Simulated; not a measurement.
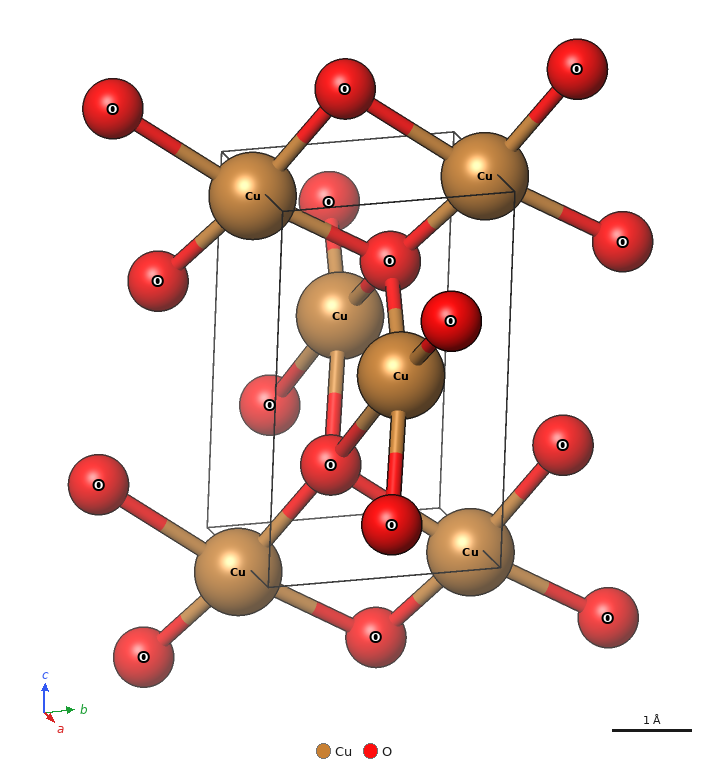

Structure drawing (ball-and-stick), viewed slightly off an axis. The box is the simulation cell; atoms on or close to its faces, edges and corners are drawn wherever they repeat. A few atoms beyond the faces are included.

```xyz
4
Lattice="2.4528 1.7711 0.0026 2.4209 -1.7274 -0.0159 0.8989 -0.0194 -5.1027" Properties=species:S:1:pos:R:3 pbc="T T T"
Cu    4.6196   -0.7559   -4.9651
Cu    1.8478   -0.8683   -2.7692
O     3.2025   -0.3904   -3.7825
O     2.5823    0.4632   -1.2558
```

Electronic-structure method: DFT, PAW plane waves, BLYP. Parameters: a plane-wave cutoff of 420 eV, k-points on a 6×6×4 grid, Methfessel-Paxton smearing of 0.12 eV, no spin polarisation.

Q: State the Bader charges by element.

A: Cu +0.99 e; O -1.02 to -0.96 e.

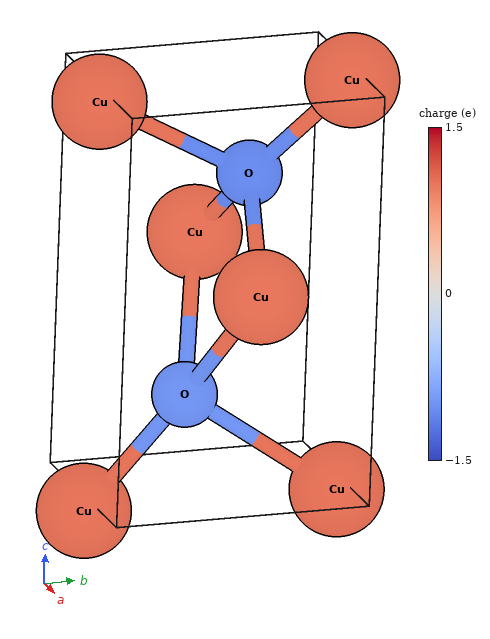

The atoms coloured by those charges.

Origin: a known structure type with the cell strained and the atoms shaken on purpose; unrelaxed. It was the input of a calculation with the program.

At this level of theory the cell isn't at rest (compressed, at 5 GPa and force components up to 3.6 eV/Å), so its distances can differ from those at equilibrium, the more so the softer the solid.

Time and hardware: the run behind this (4 atoms in its input) took 40 s (wall time) on 2 threads (processor not recorded). The program was a development build.
